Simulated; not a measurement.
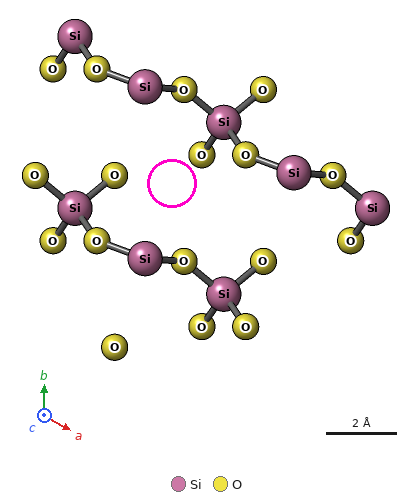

Perfect SiO2. Style: ball-and-stick. Shown: the atoms within 5.4 Å of one point, in a slice 3.4 Å thick across the line of sight, along the c axis.

These are results of DFT, PBEsol, PAW, plane waves, not measurements. Settings: plane-wave cutoff 420 eV; k-point mesh 1 × 1 × 1; mesh shifted by (0.25, 0.25, 0.25); collinear spin. Fermi-Dirac smearing of 0.01 eV. A uniform background neutralises the charged cell. The axes drawn are those of the host's conventional cell.

An extra oxygen atom is put between the host's atoms (an interstitial) at the ringed place, in charge state −1. The supercell has 72 sites, and the atoms are relaxed at the host's cell.

**Predict the relaxed surroundings of the defect.**

The O atom starts at a place that has, in the undisturbed host, about 8 O at 2.28 to 2.74 Å, 2 Si at 2.48 Å around it and ends with 2 Si at 1.71 to 1.83 Å, 1 O at 2.01 Å. Of the host's atoms, an oxygen atom moves furthest from its site, by 1.05 Å. The O atom itself moves about 1.68 Å from where it was put, the exact value depending on how a shift of the host is counted. The cell's net moment is 1.00 μB.

The relaxed defect, seen from the same direction:

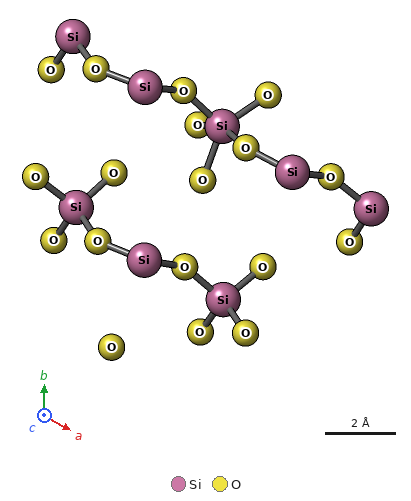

Limits of the set-up: the cell is charged, on a uniform background, and energies carry no finite-size correction.

Timing: the PBEsol relaxation behind this (73 atoms in its input) took 29 s of wall time on one NVIDIA GB300 GPU, with 8 threads of Arm Neoverse V2. Launch command: `dft run in.yaml --threads 8 --pin off --max-ram 118750MiB --runs-dir r --events-out ev --progress --plain --backend cuda --devices 0,`. The machine was shared, so the time is rough. The program was a development build.
